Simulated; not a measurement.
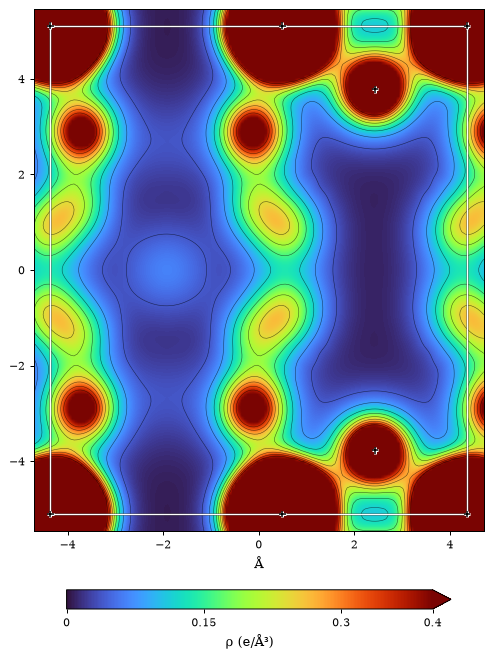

The valence pseudo-density on a plane through atoms (crosses mark nuclei in the plane).

Method: DFT, r2SCAN+rVV10, plane waves, PAW.

Candidates:
A. MoCl6, a = 7.82 Å, b = 7.82 Å, c = 7.82 Å, α = 90.00°, β = 90.00°, γ = 90.00°. Space group Im-3m; a structure from a database of computed crystals, not necessarily the ambient phase; started from the ReF6-139 prototype, which need not be the ambient phase; computed without spin polarisation.
B. Ga2O3, a = 4.98 Å, b = 4.98 Å, c = 13.40 Å, α = 90.00°, β = 90.00°, γ = 120.00°. Space group R-3c; started from the corundum prototype, which need not be the ambient phase.
C. LaH3, a = 7.87 Å, b = 8.72 Å, c = 3.89 Å, α = 90.00°, β = 116.81°, γ = 90.00°. Space group C2/m; a structure from a database of computed crystals, not necessarily the ambient phase; started from the AlCl3-12 prototype, which need not be the ambient phase.

Which system is this?

Candidate C: LaH3 on the (101) plane of the conventional cell, which holds La and H. La–H (2.35 Å): ρ is about 0.45 e/Å³ halfway.

Wall-clock times: r2SCAN+rVV10 single point (7 atoms), 17 s; r2SCAN+rVV10 relaxation (2 runs, 8 to 10 atoms), 54 to 63 s each. They ran on 2 threads of AMD EPYC 7R13 (Zen 3). The times give a sense of scale, and aren't a controlled comparison. The hosts were shared with other jobs. The program was a development build.
